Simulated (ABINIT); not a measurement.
# ZrAs (P6mm) in ABINIT: single point with LDA

Aim: the single point of ZrAs with LDA.

Program: ABINIT 10.8.3 (patched build). These are calculated values, not measurements. Logs are shortened: lines on timing, memory, paths and dates and some standing lists are left out, and cuts for length are marked. The log counts tension as positive stress, the text compression.

## (1) The structure

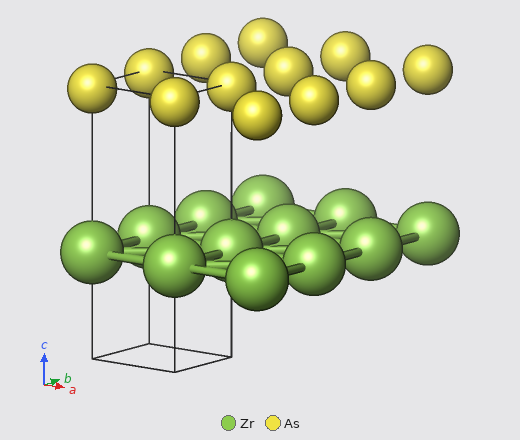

The structure, seen slightly off an axis (zirconium green, arsenic yellow).

The cell was built by a generator and needn't be a form met in nature.

## (2) Single point, LDA, spin-orbit coupling, no magnetisation

Contents of run.abi:

```
# Pseudopotentials
pp_dirpath "./"
pseudos "Zr.hgh, As.hgh"

# Structure
acell 3*1.0 Angstrom
rprim
     2.9485508000     0.0000000000     0.0000000000
    -1.4742754000     2.5535199000     0.0000000000
     0.0000000000     0.0000000000     5.8100822700
ntypat 2
znucl 40 33
natom 2
typat 1 2
xred
     0.0000000000     0.0000000000     0.3886288900
     0.0000000000     0.0000000000     0.9860846100

# Plane-wave basis
ecut 489.804952 eV

# k points
kptopt 1
ngkpt 8 8 4
nshiftk 1
shiftk 0.0 0.0 0.0

# Exchange and correlation
ixc 7

# Bands and occupations
nband 18
occopt 3
tsmear 0.00183747

# Spin
nspinor 2
nspden 1
so_psp 2*1

# SCF cycle
nstep 100
tolvrs 1.0e-10

# Output
iomode 3
prtwf 0
prtden 0
prteig 0
prtebands 0
enunit 1
```

Potentials or basis: HGH LDA.

Launch:

```
abinit run.abi > log 2>&1
```

run.abo:

```text
.Version 10.8.3 of ABINIT
 Symmetries : space group P6 m m (#183); Bravais hP (primitive hexag.)
================================================================================
 Values of the parameters that define the memory need of the present run
     intxc =       0    ionmov =       0      iscf =       7    lmnmax =      11
     lnmax =      11     mgfft =      45  mpssoang =       5    mqgrid =    3001
     natom =       2  nloc_mem =       1    nspden =       1   nspinor =       2
    nsppol =       1      nsym =      12    n1xccc =       0    ntypat =       2
    occopt =       3   xclevel =       1
       mpw =        1089          nfft =       25920          nkpt =          30
================================================================================
================================================================================

--------------------------------------------------------------------------------
------------- Echo of variables that govern the present computation ------------
--------------------------------------------------------------------------------
 -outvars: echo values of preprocessed input variables --------
            acell      1.8897261259E+00  1.8897261259E+00  1.8897261259E+00 Bohr
              amu      9.12240000E+01  7.49215900E+01
             ecut      1.80000000E+01 Hartree
           enunit           1
              ixc           7
         kptrlatt        8    0    0      0    8    0      0    0    4
          kptrlen      4.39178570E+01
            natom           2
            nband          18
            ngfft          24      24      45
             nkpt          30
          nspinor           2
            nstep         100
             nsym          12
           ntypat           2
           occopt           3
           prtden           0
        prtebands           0
           prteig           0
            prtwf           0
            rprim      2.9485508000E+00  0.0000000000E+00  0.0000000000E+00
                      -1.4742754000E+00  2.5535199000E+00  0.0000000000E+00
                       0.0000000000E+00  0.0000000000E+00  5.8100822700E+00
          spgroup         183
           tolvrs      1.00000000E-10
           tsmear      1.83747000E-03 Hartree
            typat      1  2
           xangst      0.0000000000E+00  0.0000000000E+00  2.2579658234E+00
                       0.0000000000E+00  0.0000000000E+00  5.7292327093E+00
            xcart      0.0000000000E+00  0.0000000000E+00  4.2669370079E+00
                       0.0000000000E+00  0.0000000000E+00  1.0826680732E+01
             xred      0.0000000000E+00  0.0000000000E+00  3.8862889000E-01
                       0.0000000000E+00  0.0000000000E+00  9.8608461000E-01
            znucl       40.00000   33.00000

================================================================================

 chkinp: Checking input parameters for consistency.

================================================================================
== DATASET  1 ==================================================================

--- !DatasetInfo
iteration_state: {dtset: 1, }
dimensions: {natom: 2, nkpt: 30, mband: 18, nsppol: 1, nspinor: 2, nspden: 1, mpw: 1089, }
cutoff_energies: {ecut:  18.0, pawecutdg:  -1.0, }
electrons: {nelect:   9.00000000E+00, charge:   0.00000000E+00, occopt:   3.00000000E+00, tsmear:   1.83747000E-03, }
meta: {optdriver: 0, ionmov: 0, optcell: 0, iscf: 7, paral_kgb: 0, }
...

 Exchange-correlation functional for the present dataset will be:
  LDA: Perdew-Wang 92 LSD fit to Ceperley-Alder data - ixc=7
  J.P.Perdew and Y.Wang, PRB 45, 13244 (1992)

 Real(R)+Recip(G) space primitive vectors, cartesian coordinates (Bohr,Bohr^-1):
 R(1)=  5.5719535  0.0000000  0.0000000  G(1)=  0.1794703  0.1036172  0.0000000
 R(2)= -2.7859767  4.8254533  0.0000000  G(2)=  0.0000000  0.2072344  0.0000000
 R(3)=  0.0000000  0.0000000 10.9794643  G(3)=  0.0000000  0.0000000  0.0910791
 Unit cell volume ucvol=  2.9520706E+02 bohr^3
 Angles (23,13,12)=  9.00000000E+01  9.00000000E+01  1.20000000E+02 degrees

 getcut: wavevector=  0.0000  0.0000  0.0000  ngfft=  24  24  45
         ecut(hartree)=     18.000   => boxcut(ratio)=   2.09831

--- Pseudopotential description ------------------------------------------------
- pspini: atom type   1  psp file is ./Zr.hgh
    3    1    2    0      2001   0.00000      pspcod,pspxc,lmax,lloc,mmax,r2well

 pspatm : COMMENT -
  the projectors are not normalized,
  so that the KB energies are not consistent with
  definition in PRB44, 8503 (1991).
  However, this does not influence the results obtained hereafter.

- pspini: atom type   2  psp file is ./As.hgh
    3    1    2    0      2001   0.00000      pspcod,pspxc,lmax,lloc,mmax,r2well

 pspatm : COMMENT -
  the projectors are not normalized,
  so that the KB energies are not consistent with
  definition in PRB44, 8503 (1991).
  However, this does not influence the results obtained hereafter.

   1.56888711E+02                                ecore*ucvol(ha*bohr**3)
--------------------------------------------------------------------------------

================================================================================

--- !BeginCycle
iteration_state: {dtset: 1, }
solver: {iscf: 7, nstep: 100, nline: 4, wfoptalg: 0, }
tolerances: {tolvrs: 1.00E-10, }
...

     iter   Etot(hartree)      deltaE(h)  residm     vres2
 ETOT  1  -8.7219450106622    -8.722E+00 5.485E-02 4.785E+03
 ETOT  2  -8.8008620894113    -7.892E-02 9.098E-03 4.228E+03
 ETOT  3  -9.4074496773709    -6.066E-01 1.596E-02 4.146E+00
 ETOT  4  -9.4083911083685    -9.414E-04 3.630E-03 7.173E-01
 ETOT  5  -9.4084737815835    -8.267E-05 3.955E-04 1.366E-01
 ETOT  6  -9.4084943987017    -2.062E-05 1.338E-03 3.051E-03
 ETOT  7  -9.4084947761514    -3.774E-07 1.767E-03 1.666E-04
 ETOT  8  -9.4084948011711    -2.502E-08 1.187E-03 2.202E-06
 ETOT  9  -9.4084948015013    -3.303E-10 8.756E-04 3.510E-09
 ETOT 10  -9.4084948015023    -9.539E-13 3.207E-04 5.169E-11

 At SCF step   10       vres2   =  5.17E-11 < tolvrs=  1.00E-10 =>converged.

 Cartesian components of stress tensor (hartree/bohr^3)
  sigma(1 1)= -6.06025550E-05  sigma(3 2)=  0.00000000E+00
  sigma(2 2)= -6.06025589E-05  sigma(3 1)=  0.00000000E+00
  sigma(3 3)= -3.96820004E-04  sigma(2 1)=  0.00000000E+00

--- !ResultsGS
iteration_state: {dtset: 1, }
comment   : Summary of ground state results
lattice_vectors:
- [  5.5719535,   0.0000000,   0.0000000, ]
- [ -2.7859767,   4.8254533,   0.0000000, ]
- [  0.0000000,   0.0000000,  10.9794643, ]
lattice_lengths: [   5.57195,    5.57195,   10.97946, ]
lattice_angles: [ 90.000,  90.000, 120.000, ] # degrees, (23, 13, 12)
lattice_volume:   2.9520706E+02
convergence: {deltae: -9.539E-13, res2:  5.169E-11, residm:  3.207E-04, diffor: null, }
etotal    :  -9.40849480E+00
entropy   :   0.00000000E+00
fermie    :   2.19540963E-01
cartesian_stress_tensor: # hartree/bohr^3
- [ -6.06025550E-05,   0.00000000E+00,   0.00000000E+00, ]
- [  0.00000000E+00,  -6.06025589E-05,   0.00000000E+00, ]
- [  0.00000000E+00,   0.00000000E+00,  -3.96820004E-04, ]
pressure_GPa:   5.0803E+00
xred      :
- [  0.0000E+00,   0.0000E+00,   3.8863E-01, Zr]
- [  0.0000E+00,   0.0000E+00,   9.8608E-01, As]
cartesian_forces: # hartree/bohr
- [ -0.00000000E+00,  -0.00000000E+00,   6.51819087E-02, ]
- [ -0.00000000E+00,  -0.00000000E+00,  -6.51819087E-02, ]
force_length_stats: {min:   6.51819087E-02, max:   6.51819087E-02, mean:   6.51819087E-02, }
...

 Integrated electronic density in atomic spheres:
 ------------------------------------------------
 Atom  Sphere_radius  Integrated_density
    1        2.00000          1.29063385
    2        2.00000          2.39821688
================================================================================

 ----iterations are completed or convergence reached----

 Mean square residual over all n,k,spin=   18.712E-07; max=  32.066E-05
 reduced coordinates (array xred) for    2 atoms
       0.000000000000      0.000000000000      0.388628890000
       0.000000000000      0.000000000000      0.986084610000
 rms dE/dt=  4.1319E-01; max dE/dt=  7.1567E-01; dE/dt below (all hartree)
    1       0.000000000000      0.000000000000     -0.715659631654
    2       0.000000000000      0.000000000000      0.715665241642

 cartesian coordinates (angstrom) at end:
    1      0.00000000000000     0.00000000000000     2.25796582339878
    2      0.00000000000000     0.00000000000000     5.72923270928086

 cartesian forces (hartree/bohr) at end:
    1     -0.00000000000000    -0.00000000000000     0.06518190867484
    2     -0.00000000000000    -0.00000000000000    -0.06518190867484
 frms,max,avg= 3.7632793E-02 6.5181909E-02   0.000E+00  0.000E+00 -2.555E-07 h/b

 cartesian forces (eV/Angstrom) at end:
    1     -0.00000000000000    -0.00000000000000     3.35178850838626
    2     -0.00000000000000    -0.00000000000000    -3.35178850838626
 frms,max,avg= 1.9351560E+00 3.3517885E+00   0.000E+00  0.000E+00 -1.314E-05 e/A
 length scales=  1.889726125908  1.889726125908  1.889726125908 bohr
              =  1.000000000000  1.000000000000  1.000000000000 angstroms
 Fermi (or HOMO) energy (eV) =   5.97401   Average Vxc (eV)=  -9.37346
 Eigenvalues (   eV  ) for nkpt=  30  k points:
 kpt#   1, nband= 18, wtk=  0.00391, kpt=  0.0000  0.0000  0.0000 (reduced coord)
  -7.46269   -7.46269    1.94030    1.94030    2.32444    2.32444    6.32443    6.32443
   7.22846    7.22846    7.34378    7.34378    9.55676    9.55676    9.72210    9.72210
  12.25910   12.29619
 prteigrs : prtvol=0 or 1, do not print more k-points.

--- !EnergyTerms
iteration_state     : {dtset: 1, }
comment             : Components of total free energy in Hartree
kinetic             :  5.66040711795334E+00
hartree             :  8.87334887270655E-01
xc                  : -2.67697892947510E+00
Ewald energy        : -1.04511851254011E+01
psp_core            :  5.31453106384124E-01
local_psp           : -3.24755695824353E+00
non_local_psp       : -1.10704329515994E-01
internal            : -9.40723023102760E+00
'-kT*entropy'       : -1.26457047468710E-03
total_energy        : -9.40849480150229E+00
total_energy_eV     : -2.56018186036983E+02
band_energy         :  5.84956611720698E-01
...

 Cartesian components of stress tensor (hartree/bohr^3)
  sigma(1 1)= -6.06025550E-05  sigma(3 2)=  0.00000000E+00
  sigma(2 2)= -6.06025589E-05  sigma(3 1)=  0.00000000E+00
  sigma(3 3)= -3.96820004E-04  sigma(2 1)=  0.00000000E+00

-Cartesian components of stress tensor (GPa)         [Pressure=  5.0803E+00 GPa]
- sigma(1 1)= -1.78298873E+00  sigma(3 2)=  0.00000000E+00
- sigma(2 2)= -1.78298884E+00  sigma(3 1)=  0.00000000E+00
- sigma(3 3)= -1.16748476E+01  sigma(2 1)=  0.00000000E+00

== END DATASET(S) ==============================================================
================================================================================

 -outvars: echo values of variables after computation  --------
            acell      1.8897261259E+00  1.8897261259E+00  1.8897261259E+00 Bohr
           etotal     -9.4084948015E+00
            fcart     -0.0000000000E+00 -0.0000000000E+00  6.5181908675E-02
                      -0.0000000000E+00 -0.0000000000E+00 -6.5181908675E-02
            rprim      2.9485508000E+00  0.0000000000E+00  0.0000000000E+00
                      -1.4742754000E+00  2.5535199000E+00  0.0000000000E+00
                       0.0000000000E+00  0.0000000000E+00  5.8100822700E+00
           strten     -6.0602555022E-05 -6.0602558906E-05 -3.9682000367E-04
                       0.0000000000E+00  0.0000000000E+00  0.0000000000E+00
           xangst      0.0000000000E+00  0.0000000000E+00  2.2579658234E+00
                       0.0000000000E+00  0.0000000000E+00  5.7292327093E+00
             xred      0.0000000000E+00  0.0000000000E+00  3.8862889000E-01
                       0.0000000000E+00  0.0000000000E+00  9.8608461000E-01
 Calculation completed.
```

It took 27 s on 1 thread of Intel Xeon 6975P-C (Granite Rapids), shared host; peak memory 0.07 GiB.

Results:

* Free energy: -256.0182 eV
* Pressure: 5.1 GPa
* Largest force: 3.352 eV/Å
* Band gap on the k mesh: none (metal or under the smearing width)
* Valence electrons inside the program's atomic spheres: Zr 1.29; As 2.40

Forces in eV/Å, atoms in the order of the input:
```
Zr   0.000  0.000  3.352
As   0.000  0.000 -3.352
```

Levels at points of the mesh, in eV from the Fermi level:
```csv
k point,band 6,band 7,band 8,band 9,band 10,band 11
"(0.00, 0.00, 0.00)",-3.65,0.35,0.35,1.25,1.25,1.37
"(0.50, 0.00, 0.00)",-2.58,-1.20,-1.20,-0.66,-0.66,1.59
"(0.00, 0.00, 0.50)",-3.06,1.26,1.26,1.37,1.37,2.52
"(0.50, 0.00, 0.50)",-2.76,-1.83,-1.83,0.02,0.02,1.34
```

Caveat: HGH potentials are hard and often keep d shells in the core, so these values are rough; forces of over 1 eV/Å show positions far from the minimum, so gaps and moduli don't describe the material at rest.
